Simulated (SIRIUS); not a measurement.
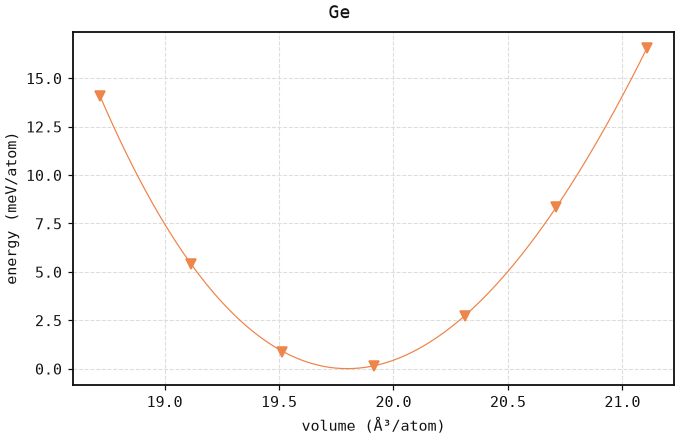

The plot gives the computed energy against volume for Ge, space group Pm-3m (No. 221).

Starting cell:
```cif
data_structure
_symmetry_space_group_name_H-M 'P 1'
_symmetry_Int_Tables_number 1
_cell_length_a 2.7105
_cell_length_b 2.7105
_cell_length_c 2.7105
_cell_angle_alpha 90.000
_cell_angle_beta 90.000
_cell_angle_gamma 90.000
_cell_volume 19.91
loop_
_atom_site_label
_atom_site_type_symbol
_atom_site_fract_x
_atom_site_fract_y
_atom_site_fract_z
_atom_site_occupancy
Ge1 Ge 0.00000 0.00000 0.00000 1
```

Calculation (SIRIUS 7.10.0): plane-wave DFT, no spin polarisation; energies at scaled volumes of the given cell, shape and fractions fixed, counted from the fit's minimum, third-order Birch-Murnaghan fit. Level: PBE.

- k mesh: 10×10×10
- occupations: Fermi–Dirac
- smearing width: 0.05 eV
- potentials: dojo sr pbe 0.4.1 standard
- wave cutoff: 1078 eV
- density cutoff: 4311 eV

From this curve and the settings, what does the calculation give for the pressure at the same points?

The pressure falls from 4.31 GPa at volume 18.72 Å³/atom to −3.81 GPa at 21.11 Å³/atom, and changes sign near 19.80 Å³/atom.

```
volume (Å³/atom)  pressure (GPa)
           18.72            4.31
           19.12            2.63
           19.51            1.02
           19.91           -0.41
           20.31           -1.69
           20.71           -2.81
           21.11           -3.81
```

Timing: the PBE equation of state behind this took 91 s on one thread of Arm Neoverse V2. The host was shared with other jobs, which can slow a run.
